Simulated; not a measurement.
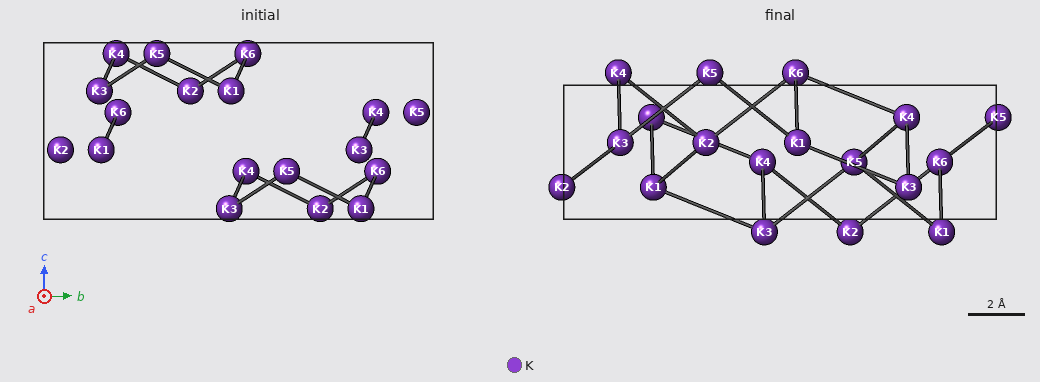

The structure of a crystal of K (built on the S_148 type) (coarse preliminary run) before (left) and after (right) a relaxation, at one scale.

The picture is a ball-and-stick view of the conventional cell (3 times the calculation's cell), seen along the a axis. Lengths and directions refer to the drawn axes.

Case: S type (R-3, No. 148).

Computed with an electronic-structure code, DFT PBE, scalar-relativistic, plane waves, PAW. Set-up: plane-wave cutoff 420 eV; k-point mesh 3 × 3 × 3; occupations gaussian; smearing width 0.1 eV; no spin polarisation; cell and atoms relaxed; force threshold 0.04 eV/Å; at most 70 steps.

Q: Summarise the run.

A: The largest moves relative to the cell, 1.23 Å, are those of K1, K2, K3, K4, K5 and K6. K6 goes roughly along [−1 0 3]. Cell: a = b 16.171 → 17.952 Å (+11.0 %), c 6.346 → 4.820 Å (−24.0 %). Volume −6.4 %. Near-neighbour distances that change, for instance: K1–K5 5.730 → 4.344 Å, K1–K5 (another image) 3.105 → 4.453 Å, K1–K2 5.172 → 4.307 Å. New bonds form: K1–K2 (5.17 → 4.31 Å), K1–K3 (5.17 → 4.31 Å), K1–K5 (5.73 → 4.34 Å), K1–K6 (5.73 → 4.34 Å). Bond angles that change, for instance: K5–K1–K6 102.6° → 91.3°. The space group stays R-3 (No. 148). The energy falls by 501 meV per atom in 9 accepted moves (10 points after the start). Largest force component: 0.85 eV/Å at the start, 0.019 eV/Å at the end. Pressure: 1.07 GPa at the start and 0.17 GPa at the end. At 1 point the geometry stayed and the basis and grid were re-selected for the new cell (energy shift of 0.2 meV per atom at most each time).

Cost: the PBE cell relaxation behind this (6 atoms in its input) took 53 s (wall time) on one thread (processor not recorded). The program was a development build.
